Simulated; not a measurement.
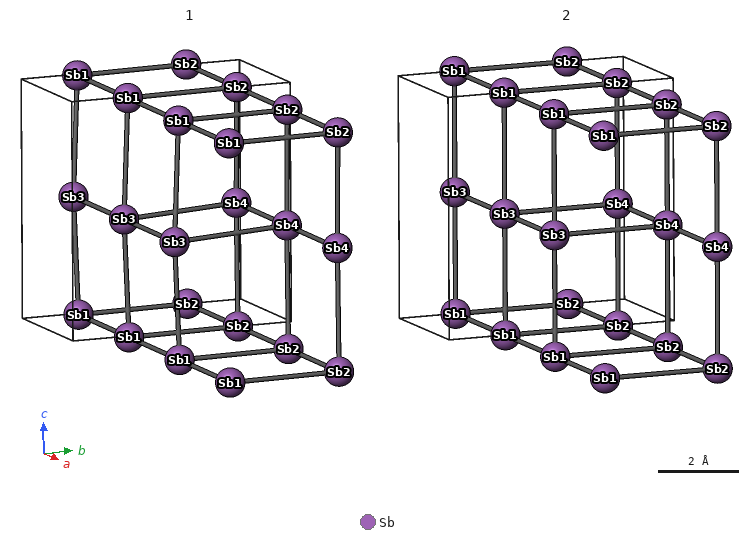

Two geometries of crystalline Sb (a generated structure, set up in P1) (coarse preliminary run), drawn at one scale. One is the start of a relaxation, the other its converged end. A ball-and-stick model of the cell of the calculation, reduced to other axes, repeated 3 × 1 × 1 with one cell outlined, seen slightly off an axis. Lengths and directions refer to the drawn axes.

Level of theory: DFT PBE, scalar-relativistic, plane waves, PAW. Set-up: plane-wave cutoff 420 eV; k-point mesh 8 × 4 × 4; occupations gaussian; smearing width 0.2 eV; no spin polarisation; cell and atoms relaxed; force threshold 0.025 eV/Å; at most 60 steps.

Which geometry has the lower energy?

Answer. Structure 2 is the relaxed one. The atom that moves furthest relative to the cell is Sb3 (0.13 Å along [−2 2 1]). Cell: a 3.198 → 3.116 Å (−2.6 %), b 6.060 → 6.231 Å (+2.8 %), c 6.140 → 6.229 Å (+1.5 %), α 90.0° → 90.2°, β 90.8° → 90.3°, γ 91.2° → 90.6°. Volume +1.7 %. Near-neighbour distances that change, for instance: Sb3–Sb4 2.893 → 3.099 Å, Sb1–Sb2 3.000 → 3.117 Å, Sb2–Sb4 2.989 → 3.103 Å, Sb1–Sb1 3.198 → 3.116 Å. Bond angles that change, for instance: Sb3–Sb4–Sb3 172.6° → 179.7°, Sb3–Sb1–Sb3 173.8° → 179.7°, Sb1–Sb3–Sb4 84.5° → 90.0°. The space group, which depends on the tolerance, stays P1 (No. 1). Over 3 accepted moves (4 points after the start) the energy falls by 96.1 meV per cell of the calculation. Largest force component: 0.29 eV/Å at the start, 0.0079 eV/Å at the end. The pressure goes from 1.54 to −0.05 GPa. The SCF was repeated once at an unchanged geometry on a basis and grid sized afresh for the cell, which shifted the energy by 0.3 meV per cell of the calculation at most. Cost: 2.8 min on 1 thread of Arm Neoverse V1, on a shared host, peak memory 0.47 GiB.
